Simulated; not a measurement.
Geometry relaxation, with input and output: RhI₃ (part 2 of 2)

Continued. System: RhI₃ (Fm-3m, 4 atoms in the cell). Method: DFT, PBEsol, plane waves, PAW, no spin polarisation; cutoff 420 eV, 4×4×4 k-mesh, Fermi–Dirac smearing of 0.03 eV. The structure was built on a prototype by a generator.

Geometry of the input (Å; fractional positions):
```
0.0000  4.1082  4.1082
4.1082  0.0000  4.1082
4.1082  4.1082  0.0000
Rh 0.0000  0.0000  0.0000
I  0.2500  0.2500  0.2500
I  0.7500  0.7500  0.7500
I  0.5000  0.5000  0.5000
```

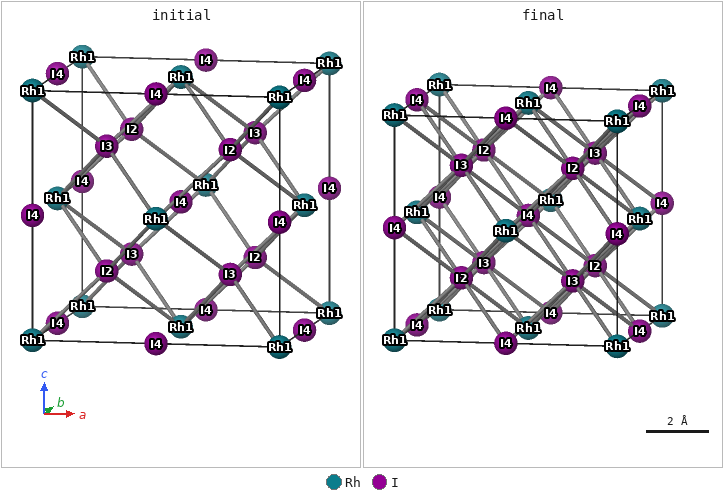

*Before (left) and after (right) the relaxation, at one scale (ball-and-stick view of the cell 4 times as large as that of the calculation, set on its symmetry axes, seen slightly off an axis).*

Over 3 geometry steps the energy falls by 1.170 eV per cell of the calculation. All forces vanish by symmetry, so only the cell relaxes. The pressure goes from −7.17 to 0.02 GPa. No atom moves by more than 0.005 Å relative to the cell. The volume changes by −26.7 %, with a = b = c 8.216 → 7.408 Å (−9.8 %). Among the contacts that change: I2–I4 3.558 → 3.208 Å, Rh1–I2 3.558 → 3.208 Å. The space group stays Fm-3m (No. 225). A last SCF at the same geometry on a re-selected plane-wave basis shifts the energy by +5.1 meV per cell of the calculation. (Atoms are counted from 1 in the order of the input.)

```
basis re-selected at this cell: Δ(F+E_penalty+E_count) = +5.074e-3 eV, ΔP = -0.026 GPa vs the last step (what re-selecting the basis moved, of the pressure what is left beyond the Pulay correction that the steps carried, after the strain that the cell walked since its last selection, with what the two solves' SCF thresholds leave and, on support functions, any second-order correction that the steps lacked; it is no measure of the basis error at this ecutwfc). The dense FFT grid was sized anew with the basis: this SCF ran on 36×36×36 points, the steps before it on 40×40×40, so part of this shift can come from that change (see relax.cell in the input reference). This SCF's stress stands 2.33e-2 GPa from its target on what of the cell is left free (relax.cell.stress_tol is 5.00e-2 GPa) and its largest allowed force component is 4.59e-18 eV/Å (relax.f_tol is 1.00e-2 eV/Å): within both
SCF converged after 6 iterations
Free energy (F): -28632.216780 eV
Harris-Foulkes:  -28632.216780 eV  (|F-HF|=1.82e-11)
Internal energy: -28632.203467 eV  (E = F + TS)
E sigma→0 (E₀):  -28632.210124 eV
Entropy (-TS):   -0.013313 eV (-3.328 meV/atom)
Fermi energy:    12.192155 eV
--- Per-component energies (eV) ---
  E_band       = -1105.767919
  E_kinetic    = 1145.199883
  E_local      = -6557.993949  (includes V_loc(G=0)·N_el)
  E_nonlocal   = 91.616310
  E_hartree    = 3196.564550
  E_xc         = -601.786396
  E_vxc        = -662.606138  (∫ρ·V_xc dr)
  E_paw        = -17729.666262  (= ΣΔE_a)
  E_vpaw       = -1515.114038  (= ΣTr[D̂ρ^β])
  E_aug_tail   = 0.000853  (compensation charges beyond the density's cutoff)
  E_ewald      = -8177.651083
  E_core_change = 1.512626  (= ΣΔE_core)
  E_smearing   = -0.013313  (= −TS)
  E_closure    = 0.000000  (closes the sum)
  Σ components = -28632.216780   (vs F -28632.216780, Δ=0.00e0)
--- Forces (eV/Å), atoms counted from 1 ---
  atom   1  Rh     0.00000000     0.00000000    -0.00000000
  atom   2  I     -0.00000000    -0.00000000    -0.00000000
  atom   3  I      0.00000000     0.00000000     0.00000000
  atom   4  I      0.00000000     0.00000000    -0.00000000
  max |Σ_I F_I| component: 5.68e-29 eV/Å
--- Stress (GPa, compression-positive) ---
        0.023318       0.000000       0.000000
        0.000000       0.023318       0.000000
        0.000000       0.000000       0.023318
  P = ⅓ Tr σ = 0.0233 GPa (0.233 kbar)
--- Band table (eV; the first three rows and the last of 8) ---
  k-point 0: bands = ["-65.0136", "-33.5599", "-33.5599", "-33.5539", "-33.5539", "-33.5539", "-33.5533", "-33.5533", "-33.5517", "-33.5517", "-33.5517", "-33.1987", "-33.1987", "-33.1987", "-33.1975", "-33.1975", "-32.9649", "-32.9649", "-32.9649", "-3.1110", "-0.2895", "0.8165", "7.4644", "7.4644", "7.4644", "8.0511", "8.0511", "8.0511", "10.9338", "10.9338", "11.1127", "11.1127", "11.1127", "12.1949", "12.1949", "12.1949", "14.0404", "17.0079", "17.0079", "19.0281", "19.0281"]
  k-point 1: bands = ["-65.0136", "-33.5589", "-33.5589", "-33.5542", "-33.5542", "-33.5537", "-33.5537", "-33.5534", "-33.5519", "-33.5519", "-33.5517", "-33.1988", "-33.1986", "-33.1986", "-33.1976", "-33.1976", "-32.9653", "-32.9649", "-32.9649", "-2.7493", "-0.6029", "0.3711", "7.0673", "7.0673", "7.1130", "8.3876", "8.3876", "9.4532", "10.4410", "10.6815", "10.6815", "11.3434", "11.3434", "12.3692", "12.6209", "12.6209", "15.3519", "17.2772", "17.2772", "17.9364", "18.9081"]
  k-point 2: bands = ["-65.0136", "-33.5566", "-33.5566", "-33.5565", "-33.5565", "-33.5533", "-33.5533", "-33.5525", "-33.5522", "-33.5522", "-33.5522", "-33.1989", "-33.1986", "-33.1986", "-33.1976", "-33.1976", "-32.9658", "-32.9650", "-32.9650", "-2.0495", "-1.3235", "0.0152", "6.8268", "6.8268", "7.1955", "8.5834", "8.5834", "9.7772", "10.3560", "10.3560", "11.2242", "11.6966", "11.6966", "12.0529", "13.2138", "13.2138", "15.2871", "16.5272", "16.5272", "19.4955", "20.5341"]
  k-point 7: bands = ["-65.0136", "-33.5584", "-33.5584", "-33.5547", "-33.5547", "-33.5533", "-33.5528", "-33.5527", "-33.5527", "-33.5523", "-33.5517", "-33.1987", "-33.1987", "-33.1984", "-33.1976", "-33.1976", "-32.9655", "-32.9655", "-32.9652", "-1.2140", "-1.2140", "-1.1546", "5.5708", "7.3677", "7.3677", "8.2308", "9.9169", "10.4829", "10.8268", "10.9130", "10.9130", "11.3134", "11.8882", "12.4212", "12.4512", "12.4512", "15.4244", "17.7269", "17.7269", "17.9217", "20.0264"]
--- Relaxed structure (4 steps of the walk, 4 accepted, 1 SCFs on fresh bases) ---
  F+E_penalty+E_count = -28632.21677997 eV   max|allowed force component| = 4.592e-18 eV/Å   (the final SCF, on the basis selected at the relaxed cell)
  cell:  # Å, volume = 101.6279 Å³
    - [-5.095372032895588e-34, 3.7039147075935617, 3.7039147075935617]
    - [3.7039147075935617, 2.2164868343095814e-33, 3.7039147075935617]
    - [3.7039147075935617, 3.7039147075935617, 2.9298389189149637e-33]
  atoms:
    - { symbol: Rh, position: [2.8485756814467242e-34, -1.909130427687744e-34, -3.0293570871865277e-34] }
    - { symbol: I, position: [0.25, 0.25, 0.25] }
    - { symbol: I, position: [0.7500000000000001, 0.7500000000000001, 0.7500000000000001] }
    - { symbol: I, position: [0.5, 0.5, 0.5] }
```

## File rho_z.tsv
```
# z_ang	rho[e/angstrom^3]
# format = dft-planar-average/11
# lattice	-0.000000000	3.703914708	3.703914708
# lattice	3.703914708	0.000000000	3.703914708
# lattice	3.703914708	3.703914708	0.000000000
# sites	4
# site	45	-0.000000000	-0.000000000	0.000000000
# site	53	1.851957354	1.851957354	1.851957354
# site	53	5.555872061	5.555872061	5.555872061
# site	53	3.703914708	3.703914708	3.703914708
0.000000	7.869752e-1
0.145504	7.679687e-1
0.291007	7.118327e-1
0.436511	6.321181e-1
0.582014	5.673892e-1
0.727518	5.575306e-1
0.873021	6.078201e-1
1.018525	6.904429e-1
1.164028	7.646866e-1
1.309532	7.955833e-1
1.455035	7.689549e-1
1.600539	6.907234e-1
1.746042	5.876566e-1
1.891546	5.120679e-1
2.037049	5.138015e-1
2.182553	5.929965e-1
2.328056	7.000262e-1
2.473560	7.825373e-1
2.619063	8.126267e-1
2.764567	7.825373e-1
2.910070	7.000262e-1
3.055574	5.929965e-1
3.201077	5.138015e-1
3.346581	5.120679e-1
3.492084	5.876566e-1
3.637588	6.907234e-1
3.783091	7.689549e-1
3.928595	7.955833e-1
4.074098	7.646866e-1
4.219602	6.904429e-1
4.365105	6.078201e-1
4.510609	5.575306e-1
4.656112	5.673892e-1
4.801616	6.321181e-1
4.947119	7.118327e-1
5.092623	7.679687e-1
```

## File v_z.tsv
```
# z_ang	v_es[eV]	v_tot[eV]
# format = dft-planar-average/11
# xc	pbesol
# density_cutoff_ev	1680
# datasets	Rh=:simpson_from_first_knot:soft:shift=-741675	I=:simpson_from_first_knot:soft:shift=-1262790
# lattice	-0.000000000	3.703914708	3.703914708
# lattice	3.703914708	0.000000000	3.703914708
# lattice	3.703914708	3.703914708	0.000000000
# sites	4
# site	45	-0.000000000	-0.000000000	0.000000000
# site	53	1.851957354	1.851957354	1.851957354
# site	53	5.555872061	5.555872061	5.555872061
# site	53	3.703914708	3.703914708	3.703914708
0.000000	5.905544e0	-5.129226e0
0.145504	5.932385e0	-5.088463e0
0.291007	6.100218e0	-4.878621e0
0.436511	6.547714e0	-4.392253e0
0.582014	7.317485e0	-3.592704e0
0.727518	8.329104e0	-2.504555e0
0.873021	9.397472e0	-1.324958e0
1.018525	1.028761e1	-3.536200e-1
1.164028	1.079340e1	1.876528e-1
1.309532	1.080861e1	1.951685e-1
1.455035	1.039170e1	-2.724608e-1
1.600539	9.736112e0	-1.011639e0
1.746042	9.098103e0	-1.738710e0
1.891546	8.701081e0	-2.185514e0
2.037049	8.661471e0	-2.230645e0
2.182553	8.975386e0	-1.914238e0
2.328056	9.515921e0	-1.375558e0
2.473560	1.004511e1	-8.467449e-1
2.619063	1.027050e1	-6.211279e-1
2.764567	1.004511e1	-8.467449e-1
2.910070	9.515921e0	-1.375558e0
3.055574	8.975386e0	-1.914238e0
3.201077	8.661471e0	-2.230645e0
3.346581	8.701081e0	-2.185514e0
3.492084	9.098103e0	-1.738710e0
3.637588	9.736112e0	-1.011639e0
3.783091	1.039170e1	-2.724608e-1
3.928595	1.080861e1	1.951685e-1
4.074098	1.079340e1	1.876528e-1
4.219602	1.028761e1	-3.536200e-1
4.365105	9.397472e0	-1.324958e0
4.510609	8.329104e0	-2.504555e0
4.656112	7.317485e0	-3.592704e0
4.801616	6.547714e0	-4.392253e0
4.947119	6.100218e0	-4.878621e0
5.092623	5.932385e0	-5.088463e0
```

## Trajectory as extended XYZ (Å, eV, eV/Å), 5 frames, from step=1 to step=5
```
4
Lattice="0.0000 4.1082 4.1082 4.1082 0.0000 4.1082 4.1082 4.1082 0.0000" Properties=species:S:1:pos:R:3:forces:R:3 step=1 energy=-28631.05148 pressure_GPa=-7.17
Rh    0.0000    0.0000    0.0000    0.0000   0.0000   0.0000
I     2.0541    2.0541    2.0541    0.0000   0.0000   0.0000
I     6.1622    6.1622    6.1622    0.0000   0.0000   0.0000
I     4.1082    4.1082    4.1082    0.0000   0.0000   0.0000
4
Lattice="0.0000 3.9079 3.9079 3.9079 0.0000 3.9079 3.9079 3.9079 0.0000" Properties=species:S:1:pos:R:3:forces:R:3 step=2 energy=-28631.85127 pressure_GPa=-5.61
Rh    0.0000    0.0000    0.0000    0.0000   0.0000   0.0000
I     1.9539    1.9539    1.9539    0.0000   0.0000   0.0000
I     5.8618    5.8618    5.8618    0.0000   0.0000   0.0000
I     3.9079    3.9079    3.9079    0.0000   0.0000   0.0000
4
Lattice="0.0000 3.7076 3.7076 3.7076 0.0000 3.7076 3.7076 3.7076 0.0000" Properties=species:S:1:pos:R:3:forces:R:3 step=3 energy=-28632.22173 pressure_GPa=-0.11
Rh    0.0000    0.0000    0.0000    0.0000   0.0000   0.0000
I     1.8538    1.8538    1.8538    0.0000   0.0000   0.0000
I     5.5614    5.5614    5.5614    0.0000   0.0000   0.0000
I     3.7076    3.7076    3.7076    0.0000   0.0000   0.0000
4
Lattice="0.0000 3.7039 3.7039 3.7039 0.0000 3.7039 3.7039 3.7039 0.0000" Properties=species:S:1:pos:R:3:forces:R:3 step=4 energy=-28632.22185 pressure_GPa=0.05
Rh    0.0000    0.0000    0.0000    0.0000   0.0000   0.0000
I     1.8520    1.8520    1.8520    0.0000   0.0000   0.0000
I     5.5559    5.5559    5.5559    0.0000   0.0000   0.0000
I     3.7039    3.7039    3.7039    0.0000   0.0000   0.0000
4
Lattice="0.0000 3.7039 3.7039 3.7039 0.0000 3.7039 3.7039 3.7039 0.0000" Properties=species:S:1:pos:R:3:forces:R:3 step=5 energy=-28632.21678 pressure_GPa=0.02
Rh    0.0000    0.0000    0.0000    0.0000   0.0000   0.0000
I     1.8520    1.8520    1.8520    0.0000   0.0000   0.0000
I     5.5559    5.5559    5.5559    0.0000   0.0000   0.0000
I     3.7039    3.7039    3.7039    0.0000   0.0000   0.0000
```

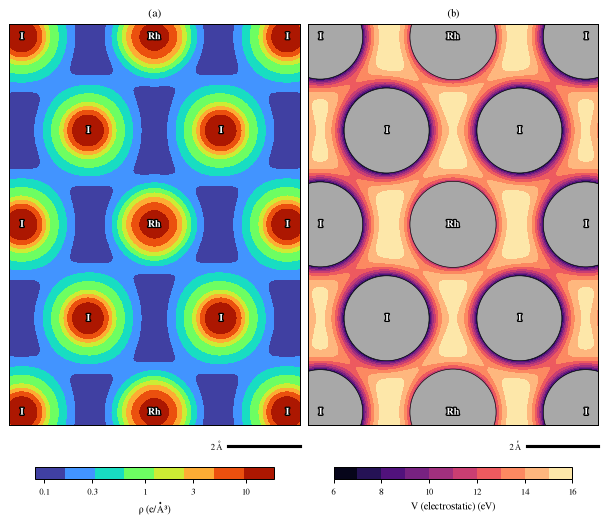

*(a) valence pseudo-density; (b) electrostatic potential energy of an electron on the (011) plane of the conventional cell. Grey discs, where drawn, cover atomic cores.*

The section cuts through Rh and I sites. Rh–I (3.21 Å): the density is about 0.19 e/Å³ at the midpoint. I–I (3.21 Å): ρ is about 0.21 e/Å³ halfway. Away from the nuclei the density in this plane falls to 0.08 e/Å³ at its lowest. Outside the cores the potential energy rises away from the atoms and is highest about 1.9 Å from the nearest atoms; outside the discs it spans about 9 eV, and its zero is arbitrary. In a PAW calculation such maps are meaningful between the atoms, not at the nuclei.

## Results in brief

- outcome: converged
- space group (tolerance 0.01 Å): Fm-3m (225)
- electrons treated: 68
- free energy: −28632.2168 eV
- Fermi energy: 12.192 eV
- band gap: none (metallic)
- pressure: 0.02 GPa
- final volume: 101.63 Å³
- largest force (length of the vector) at the end: under 0.001 eV/Å
- final cell: a = 5.238 Å, b = 5.238 Å, c = 5.238 Å, α = 60.00°, β = 60.00°, γ = 60.00°
- wall time: 17 s (CPU time 27 s)
- peak memory: 0.46 GiB

Hardware used: 2 threads of Intel Xeon at 2.5 GHz (Skylake/Cascade Lake). The host was shared, and the program was a development build.
